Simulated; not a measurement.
# Run report: Si, molecular dynamics (part 1 of 5)

System: Si (defect cell, 17 atoms in the cell).
Method: DFT PBE, scalar-relativistic, plane waves, PAW, PAW set soft_1, no spin polarisation.

It belongs to a series of runs on one base structure; here: dynamics from the last frame of the run before. Figures and captions count atoms from 1; the log counts them from 0 in places.

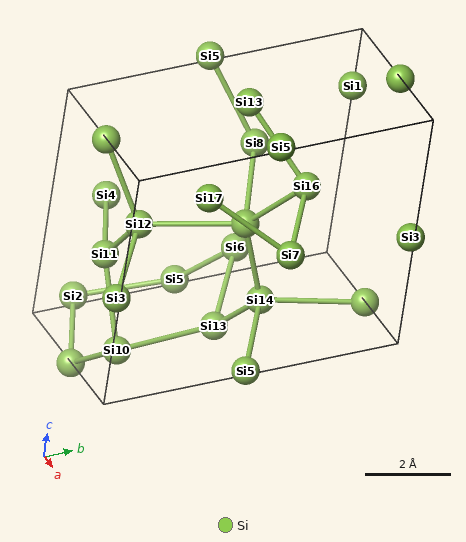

Fig. 1: The structure as given in the input (ball-and-stick view of the cell of the calculation, seen slightly off an axis; atoms are numbered from 1 in the order of the input). An atom can appear more than once, as a periodic image.

Summary

| quantity | value |
| --- | --- |
| outcome | finished |
| mean temperature over the second half | 1270 K |
| trajectory | 280 steps, 560 fs |
| ensemble | nve |
| temperature in the input | 1680.0 K |
| time step | 2 fs |
| electrons treated | 68 |
| potential energy (free energy of the electrons) (last step) | −10800.4067 eV |
| Fermi energy (last step) | 6.971 eV |
| largest force (length of the vector) (last step) | 2.339 eV/Å |
| hardware | 1 thread of Arm Neoverse V2, 24 GiB of memory available, shared host |
| wall time | 19 min |
| peak memory | 0.61 GiB |

Notes

The k-point mesh may be coarse for a cell of this size, so the results may not be converged.

The input
```yaml
crystal:
  lattice:
    - [0.0, 5.43, 5.43]
    - [5.43, 0.0, 5.43]
    - [5.43, 5.43, 0.0]
  atoms:
    - { symbol: Si, position: [0.20498534, -0.06420814, -0.15340911] }
    - { symbol: Si, position: [0.11202354, 0.09978704, 0.09686854] }
    - { symbol: Si, position: [-0.03964735, -0.00252034, 0.45989766] }
    - { symbol: Si, position: [0.09476076, 0.16489531, 0.52158026] }
    - { symbol: Si, position: [-0.00647291, 0.4817402, 0.01756862] }
    - { symbol: Si, position: [0.05839213, 0.65756725, 0.13894865] }
    - { symbol: Si, position: [-0.04591627, 0.58724353, 0.48926631] }
    - { symbol: Si, position: [0.12027236, 0.64955245, 0.63434328] }
    - { symbol: Si, position: [0.47635291, 0.01848127, -0.03360965] }
    - { symbol: Si, position: [0.68046589, 0.11210726, 0.08116525] }
    - { symbol: Si, position: [0.47274411, 0.07851943, 0.43543101] }
    - { symbol: Si, position: [0.59099632, 0.14624889, 0.59972983] }
    - { symbol: Si, position: [0.4452515, 0.51047952, -0.01398553] }
    - { symbol: Si, position: [0.57314198, 0.61983098, 0.1259179] }
    - { symbol: Si, position: [0.51952393, 0.541027, 0.46544736] }
    - { symbol: Si, position: [0.59068586, 0.7144777, 0.6146711] }
    - { symbol: Si, position: [0.93811559, 0.27440929, 0.82271088] }
basis:
  ecutwfc: 420.0
kpoints:
  mp_grid: { grid: [2, 2, 2] }
hamiltonian:
  xc: pbe
  pseudopotentials: { kind: paw, paw: { folder: soft_1 } }
scf:
  occupations: { method: fermi_dirac, width: 0.02 }
  lower_state_search: "off"
md:
  timestep: 2
  n_steps: 280
  ensemble: nve
  temperature: 1680.0
  initial_velocities: maxwell_boltzmann
  seed: 526747
```

Launched with:
```bash
dft run input.yaml --threads 1 --pin off --max-ram 3072MiB --backend cpu --events-out ev --progress --plain --runs-dir out
```

What the program printed
```
Warning: md: disabling space-group detection — thermal motion breaks the input geometry's symmetry, so no spatial operation reduces the k-mesh or symmetrises the density; time reversal is kept, so that k and −k are solved as one point where they differ and the mesh holds both, and exact exchange and, on two spinor components, a DFT+U term hold to it where the run has them: on two components no moment then forms, and a state that bears one, which a typed moment (crystal.atoms[].spin; refused beside efield: under a hybrid functional) reaches, can lie lower, under hf by electronvolts; crystal.symmetry.detect: false (a key that needs symmetry detection or time reversal refuses this as the deck is read) with time_reversal: false beside it drops time reversal too
Engine: dft, aarch64-unknown-linux-gnu
Pseudopotentials: kind: paw
Pseudopotential: Si, paw, valence charge 4, recommended cutoff 420 eV (normal), [file]
Functional definition: PBE
  parameter kappa = 0.804
  parameter beta = 0.06672455060314922
  exchange = pbe_x(kappa = kappa, mu = beta*pi^2/3)
  correlation = pbe_c(beta = beta)
Crystal: 17 atoms, lattice volume = 320.206 Å³
Basis set: ecut = 420 eV, 6231 PW (Γ), exchange–correlation on 108×108×108 points (8 copies of the dense FFT grid, shifted against one another)
Bands: 51, of which v1, the nominal top of the filled ones, is band 34 counted from 1 (33 counted from 0)
Symmetry: 1 space group operations
k-points: 8
Non-local potential: Si, projectors of the file, l = 0: 2, l = 1: 2, l = 2: 1
PAW form: soft (Blöchl's): semilocal exchange-correlation on the pseudo side does not see the compensation charge
PAW one-centre angular grid: Si, 110 points (default); XC on 64 Gauss nodes
Initial density: superposition of atomic densities (chi_scale 0.1, normalization cell)
Initial wavefunctions: pseudopotential atomic-orbital guess
Functional: x = pbe(κ = 0.804, μ = 0.2195149727645171), c = pbe(β = 0.06672455060314922)
SCF iter   1: F=—  HF=-10803.159041 eV  |F-HF|=—  |Δ(HF+E_count)|=         —  Δρ=4.19e-2  dr2=5.64e0  ethr=3.10e-3  ⟨swp⟩=7.8  Hψ=2219  notcnv=0  defer=27
preconditioner: auto → Kerker (q_TF=auto, 2.107 Å⁻¹)  [metal: Δε(μ)=0.018 eV  Ē_g=7.790 eV  σ=0.020 eV  W_gap=0.22  n_scr=58 (ndim 8)  ℏωp=17.1 eV  f_vac=0.000  D(μ)=6.63/eV (n_scr^D=50)]
SCF iter   2: F=—  HF=-10802.271942 eV  |F-HF|=—  |Δ(HF+E_count)|=   8.87e-1  Δρ=2.53e-2  dr2=2.19e0  ethr=3.10e-3  ⟨swp⟩=1.0  Hψ=472  notcnv=0  defer=41
preconditioner: auto → Resta (q_TF=auto, 2.107 Å⁻¹)  ε∞=5.9  [insulator: Δε(μ)=0.148 eV  Ē_g=7.748 eV  σ=0.020 eV  W_gap=0.53  n_scr=58 (ndim 8)  ℏωp=17.1 eV  f_vac=0.000  D(μ)=6.93/eV (n_scr^D=50)  ε∞_Penn≈5.9]
SCF iter   3: F=—  HF=-10801.755625 eV  |F-HF|=—  |Δ(HF+E_count)|=   5.16e-1  Δρ=2.80e-3  dr2=3.56e-2  ethr=3.10e-3  ⟨swp⟩=2.8  Hψ=634  notcnv=0  defer=41
SCF iter   4: F=—  HF=-10801.767999 eV  |F-HF|=—  |Δ(HF+E_count)|=   1.24e-2  Δρ=1.15e-3  dr2=1.38e-2  ethr=5.24e-5  ⟨swp⟩=3.1  Hψ=612  notcnv=0  defer=73
SCF iter   5: F=—  HF=-10801.769010 eV  |F-HF|=—  |Δ(HF+E_count)|=   1.01e-3  Δρ=3.04e-4  dr2=7.72e-4  ethr=2.02e-5  ⟨swp⟩=2.4  Hψ=551  notcnv=0  defer=73
SCF iter   6: F=—  HF=-10801.769201 eV  |F-HF|=—  |Δ(HF+E_count)|=   1.92e-4  Δρ=8.25e-5  dr2=3.30e-5  ethr=1.14e-6  ⟨swp⟩=2.1  Hψ=533  notcnv=0  defer=73
SCF iter   7: F=—  HF=-10801.769233 eV  |F-HF|=—  |Δ(HF+E_count)|=   3.16e-5  Δρ=2.44e-5  dr2=4.31e-6  ethr=4.86e-8  ⟨swp⟩=2.0  Hψ=599  notcnv=0  defer=73
SCF iter   8: F=—  HF=-10801.769203 eV  |F-HF|=—  |Δ(HF+E_count)|=   2.97e-5  Δρ=7.04e-6  dr2=3.37e-7  ethr=6.34e-9  ⟨swp⟩=2.0  Hψ=562  notcnv=0  defer=73
SCF iter   9: F=—  HF=-10801.769204 eV  |F-HF|=—  |Δ(HF+E_count)|=   2.56e-7  Δρ=2.17e-6  dr2=3.42e-8  ethr=4.95e-10  ⟨swp⟩=2.0  Hψ=545  notcnv=0  defer=73
SCF iter  10: F=-10801.769204 eV  HF=-10801.769204 eV  |F-HF|=4.62e-10  |Δ(HF+E_count)|=   1.37e-8  Δρ=6.15e-7  dr2=3.09e-9  ethr=2.50e-11  ⟨swp⟩=5.0  Hψ=1310  notcnv=0
SCF 1 converged in 10 iterations: F = -10801.769204 eV  dr2 = 3.09e-9
  greatest PAW one-centre occupation: 0.676 electrons in one spin orbital (limit 2), on the Si atom at site 0 (counted from 0), in its partial waves of l = 0
md step     0: t =     0.00 fs  T =  1680.0 K  F+E_penalty+E_count = -10801.76920354 eV  E_kin = 3.474509 eV  conserved = -10798.29469477 eV  (10 SCF iters)
Initial density: handed on by an earlier stage of this run
Initial wavefunctions: those handed on with the density
iter 1 solved again at ethr=3.01e-5 eV; its pass at ethr=3.10e-3 eV (dr2=2.05e-2 eV) is discarded
SCF iter   1: F=—  HF=-10801.690958 eV  |F-HF|=—  |Δ(HF+E_count)|=         —  Δρ=2.22e-3  dr2=2.51e-2  ethr=3.01e-5  ⟨swp⟩=6.8  Hψ=2567  notcnv=0
preconditioner: auto → Kerker (q_TF=auto, 2.107 Å⁻¹)  [metal: Δε(μ)=0.036 eV  Ē_g=7.687 eV  σ=0.020 eV  W_gap=0.42  n_scr=58 (ndim 8)  ℏωp=17.1 eV  f_vac=0.000  D(μ)=5.60/eV (n_scr^D=26)]
SCF iter   2: F=—  HF=-10801.686373 eV  |F-HF|=—  |Δ(HF+E_count)|=   4.59e-3  Δρ=1.23e-3  dr2=7.38e-3  ethr=3.01e-5  ⟨swp⟩=1.0  Hψ=408  notcnv=0
SCF iter   3: F=—  HF=-10801.684735 eV  |F-HF|=—  |Δ(HF+E_count)|=   1.64e-3  Δρ=1.26e-4  dr2=5.87e-5  ethr=1.09e-5  ⟨swp⟩=3.1  Hψ=748  notcnv=0
SCF iter   4: F=—  HF=-10801.684737 eV  |F-HF|=—  |Δ(HF+E_count)|=   1.74e-6  Δρ=3.61e-5  dr2=8.99e-6  ethr=8.64e-8  ⟨swp⟩=2.1  Hψ=685  notcnv=0
SCF iter   5: F=—  HF=-10801.684704 eV  |F-HF|=—  |Δ(HF+E_count)|=   3.25e-5  Δρ=9.58e-6  dr2=6.87e-7  ethr=1.32e-8  ⟨swp⟩=2.0  Hψ=653  notcnv=0
SCF iter   6: F=—  HF=-10801.684705 eV  |F-HF|=—  |Δ(HF+E_count)|=   1.66e-7  Δρ=1.85e-6  dr2=2.07e-8  ethr=1.01e-9  ⟨swp⟩=2.8  Hψ=697  notcnv=0
SCF iter   7: F=-10801.684705 eV  HF=-10801.684705 eV  |F-HF|=4.57e-10  |Δ(HF+E_count)|=   8.38e-9  Δρ=5.39e-7  dr2=1.58e-9  ethr=2.50e-11  ⟨swp⟩=4.0  Hψ=1245  notcnv=0
SCF 2 converged in 7 iterations: F = -10801.684705 eV  dr2 = 1.58e-9
md step     1: t =     2.00 fs  T =  1639.5 K  F+E_penalty+E_count = -10801.68470465 eV  E_kin = 3.390710 eV  conserved = -10798.29399514 eV  (7 SCF iters)
[... from here on the SCF iterations and repeated set-up lines of each step are left out, up to the last step ...]
SCF 3 converged in 7 iterations: F = -10801.554849 eV  dr2 = 3.58e-9
md step     2: t =     4.00 fs  T =  1577.4 K  F+E_penalty+E_count = -10801.55484857 eV  E_kin = 3.262243 eV  conserved = -10798.29260517 eV  (7 SCF iters)
md step     3: t =     6.00 fs  T =  1504.7 K  F+E_penalty+E_count = -10801.40269462 eV  E_kin = 3.111891 eV  conserved = -10798.29080350 eV  (7 SCF iters)
md step     4: t =     8.00 fs  T =  1435.3 K  F+E_penalty+E_count = -10801.25754876 eV  E_kin = 2.968519 eV  conserved = -10798.28903000 eV  (7 SCF iters)
md step     5: t =    10.00 fs  T =  1383.0 K  F+E_penalty+E_count = -10801.14798616 eV  E_kin = 2.860169 eV  conserved = -10798.28781741 eV  (5 SCF iters)
md step     6: t =    12.00 fs  T =  1356.8 K  F+E_penalty+E_count = -10801.09370267 eV  E_kin = 2.806103 eV  conserved = -10798.28759974 eV  (4 SCF iters)
md step     7: t =    14.00 fs  T =  1359.1 K  F+E_penalty+E_count = -10801.09922435 eV  E_kin = 2.810784 eV  conserved = -10798.28844039 eV  (4 SCF iters)
md step     8: t =    16.00 fs  T =  1384.4 K  F+E_penalty+E_count = -10801.15306781 eV  E_kin = 2.863107 eV  conserved = -10798.28996122 eV  (3 SCF iters)
md step     9: t =    18.00 fs  T =  1422.4 K  F+E_penalty+E_count = -10801.23333098 eV  E_kin = 2.941809 eV  conserved = -10798.29152158 eV  (3 SCF iters)
md step    10: t =    20.00 fs  T =  1462.5 K  F+E_penalty+E_count = -10801.31716476 eV  E_kin = 3.024642 eV  conserved = -10798.29252318 eV  (7 SCF iters)
md step    11: t =    22.00 fs  T =  1497.5 K  F+E_penalty+E_count = -10801.38968768 eV  E_kin = 3.097019 eV  conserved = -10798.29266863 eV  (4 SCF iters)
md step    12: t =    24.00 fs  T =  1526.2 K  F+E_penalty+E_count = -10801.44847893 eV  E_kin = 3.156430 eV  conserved = -10798.29204909 eV  (4 SCF iters)
md step    13: t =    26.00 fs  T =  1552.7 K  F+E_penalty+E_count = -10801.50227664 eV  E_kin = 3.211245 eV  conserved = -10798.29103173 eV  (4 SCF iters)
md step    14: t =    28.00 fs  T =  1583.7 K  F+E_penalty+E_count = -10801.56540672 eV  E_kin = 3.275297 eV  conserved = -10798.29010961 eV  (4 SCF iters)
md step    15: t =    30.00 fs  T =  1624.6 K  F+E_penalty+E_count = -10801.64991175 eV  E_kin = 3.359895 eV  conserved = -10798.29001686 eV  (5 SCF iters)
md step    16: t =    32.00 fs  T =  1675.7 K  F+E_penalty+E_count = -10801.75646747 eV  E_kin = 3.465526 eV  conserved = -10798.29094197 eV  (5 SCF iters)
md step    17: t =    34.00 fs  T =  1730.8 K  F+E_penalty+E_count = -10801.87195462 eV  E_kin = 3.579628 eV  conserved = -10798.29232649 eV  (5 SCF iters)
md step    18: t =    36.00 fs  T =  1780.2 K  F+E_penalty+E_count = -10801.97547335 eV  E_kin = 3.681705 eV  conserved = -10798.29376877 eV  (5 SCF iters)
md step    19: t =    38.00 fs  T =  1813.1 K  F+E_penalty+E_count = -10802.04474696 eV  E_kin = 3.749836 eV  conserved = -10798.29491067 eV  (5 SCF iters)
md step    20: t =    40.00 fs  T =  1821.2 K  F+E_penalty+E_count = -10802.06189314 eV  E_kin = 3.766447 eV  conserved = -10798.29544572 eV  (7 SCF iters)
md step    21: t =    42.00 fs  T =  1800.1 K  F+E_penalty+E_count = -10802.01816743 eV  E_kin = 3.722930 eV  conserved = -10798.29523791 eV  (4 SCF iters)
md step    22: t =    44.00 fs  T =  1751.2 K  F+E_penalty+E_count = -10801.91616453 eV  E_kin = 3.621827 eV  conserved = -10798.29433746 eV  (4 SCF iters)
md step    23: t =    46.00 fs  T =  1680.8 K  F+E_penalty+E_count = -10801.76915685 eV  E_kin = 3.476222 eV  conserved = -10798.29293481 eV  (4 SCF iters)
md step    24: t =    48.00 fs  T =  1599.0 K  F+E_penalty+E_count = -10801.59829659 eV  E_kin = 3.307014 eV  conserved = -10798.29128215 eV  (4 SCF iters)
md step    25: t =    50.00 fs  T =  1517.8 K  F+E_penalty+E_count = -10801.42873986 eV  E_kin = 3.139104 eV  conserved = -10798.28963570 eV  (4 SCF iters)
md step    26: t =    52.00 fs  T =  1449.2 K  F+E_penalty+E_count = -10801.28551297 eV  E_kin = 2.997265 eV  conserved = -10798.28824775 eV  (4 SCF iters)
md step    27: t =    54.00 fs  T =  1403.2 K  F+E_penalty+E_count = -10801.18946666 eV  E_kin = 2.902114 eV  conserved = -10798.28735262 eV  (3 SCF iters)
md step    28: t =    56.00 fs  T =  1386.0 K  F+E_penalty+E_count = -10801.15358693 eV  E_kin = 2.866447 eV  conserved = -10798.28713950 eV  (3 SCF iters)
md step    29: t =    58.00 fs  T =  1398.6 K  F+E_penalty+E_count = -10801.18016342 eV  E_kin = 2.892467 eV  conserved = -10798.28769633 eV  (3 SCF iters)
md step    30: t =    60.00 fs  T =  1436.4 K  F+E_penalty+E_count = -10801.25958590 eV  E_kin = 2.970629 eV  conserved = -10798.28895655 eV  (7 SCF iters)
md step    31: t =    62.00 fs  T =  1489.7 K  F+E_penalty+E_count = -10801.37159859 eV  E_kin = 3.080953 eV  conserved = -10798.29064555 eV  (4 SCF iters)
md step    32: t =    64.00 fs  T =  1545.9 K  F+E_penalty+E_count = -10801.48954149 eV  E_kin = 3.197212 eV  conserved = -10798.29232971 eV  (4 SCF iters)
md step    33: t =    66.00 fs  T =  1592.3 K  F+E_penalty+E_count = -10801.58670137 eV  E_kin = 3.293057 eV  conserved = -10798.29364470 eV  (5 SCF iters)
md step    34: t =    68.00 fs  T =  1618.5 K  F+E_penalty+E_count = -10801.64183751 eV  E_kin = 3.347350 eV  conserved = -10798.29448704 eV  (5 SCF iters)
md step    35: t =    70.00 fs  T =  1618.5 K  F+E_penalty+E_count = -10801.64199843 eV  E_kin = 3.347357 eV  conserved = -10798.29464145 eV  (5 SCF iters)
md step    36: t =    72.00 fs  T =  1591.3 K  F+E_penalty+E_count = -10801.58504174 eV  E_kin = 3.290964 eV  conserved = -10798.29407822 eV  (5 SCF iters)
md step    37: t =    74.00 fs  T =  1540.7 K  F+E_penalty+E_count = -10801.47950026 eV  E_kin = 3.186385 eV  conserved = -10798.29311540 eV  (5 SCF iters)
md step    38: t =    76.00 fs  T =  1473.8 K  F+E_penalty+E_count = -10801.34024755 eV  E_kin = 3.048154 eV  conserved = -10798.29209363 eV  (4 SCF iters)
md step    39: t =    78.00 fs  T =  1398.5 K  F+E_penalty+E_count = -10801.18345654 eV  E_kin = 2.892224 eV  conserved = -10798.29123260 eV  (4 SCF iters)
md step    40: t =    80.00 fs  T =  1321.2 K  F+E_penalty+E_count = -10801.02315390 eV  E_kin = 2.732546 eV  conserved = -10798.29060754 eV  (7 SCF iters)
md step    41: t =    82.00 fs  T =  1247.3 K  F+E_penalty+E_count = -10800.86988968 eV  E_kin = 2.579711 eV  conserved = -10798.29017913 eV  (4 SCF iters)
md step    42: t =    84.00 fs  T =  1180.4 K  F+E_penalty+E_count = -10800.73114137 eV  E_kin = 2.441292 eV  conserved = -10798.28984954 eV  (3 SCF iters)
md step    43: t =    86.00 fs  T =  1123.3 K  F+E_penalty+E_count = -10800.61267657 eV  E_kin = 2.323163 eV  conserved = -10798.28951389 eV  (4 SCF iters)
md step    44: t =    88.00 fs  T =  1078.7 K  F+E_penalty+E_count = -10800.52002904 eV  E_kin = 2.230922 eV  conserved = -10798.28910705 eV  (4 SCF iters)
md step    45: t =    90.00 fs  T =  1049.6 K  F+E_penalty+E_count = -10800.45934964 eV  E_kin = 2.170718 eV  conserved = -10798.28863189 eV  (4 SCF iters)
md step    46: t =    92.00 fs  T =  1039.1 K  F+E_penalty+E_count = -10800.43726451 eV  E_kin = 2.149119 eV  conserved = -10798.28814595 eV  (4 SCF iters)
md step    47: t =    94.00 fs  T =  1049.9 K  F+E_penalty+E_count = -10800.45932139 eV  E_kin = 2.171312 eV  conserved = -10798.28800915 eV  (5 SCF iters)
md step    48: t =    96.00 fs  T =  1081.6 K  F+E_penalty+E_count = -10800.52552551 eV  E_kin = 2.237018 eV  conserved = -10798.28850797 eV  (5 SCF iters)
md step    49: t =    98.00 fs  T =  1130.4 K  F+E_penalty+E_count = -10800.62728494 eV  E_kin = 2.337836 eV  conserved = -10798.28944884 eV  (5 SCF iters)
md step    50: t =   100.00 fs  T =  1188.9 K  F+E_penalty+E_count = -10800.74936241 eV  E_kin = 2.458777 eV  conserved = -10798.29058578 eV  (7 SCF iters)
md step    51: t =   102.00 fs  T =  1248.3 K  F+E_penalty+E_count = -10800.87340811 eV  E_kin = 2.581742 eV  conserved = -10798.29166641 eV  (5 SCF iters)
md step    52: t =   104.00 fs  T =  1300.4 K  F+E_penalty+E_count = -10800.98188753 eV  E_kin = 2.689432 eV  conserved = -10798.29245601 eV  (4 SCF iters)
md step    53: t =   106.00 fs  T =  1338.9 K  F+E_penalty+E_count = -10801.06182373 eV  E_kin = 2.769032 eV  conserved = -10798.29279136 eV  (5 SCF iters)
md step    54: t =   108.00 fs  T =  1361.0 K  F+E_penalty+E_count = -10801.10734222 eV  E_kin = 2.814699 eV  conserved = -10798.29264306 eV  (4 SCF iters)
md step    55: t =   110.00 fs  T =  1367.3 K  F+E_penalty+E_count = -10801.12007250 eV  E_kin = 2.827892 eV  conserved = -10798.29218046 eV  (5 SCF iters)
md step    56: t =   112.00 fs  T =  1361.3 K  F+E_penalty+E_count = -10801.10696358 eV  E_kin = 2.815335 eV  conserved = -10798.29162888 eV  (5 SCF iters)
md step    57: t =   114.00 fs  T =  1346.9 K  F+E_penalty+E_count = -10801.07690564 eV  E_kin = 2.785706 eV  conserved = -10798.29119961 eV  (4 SCF iters)
```
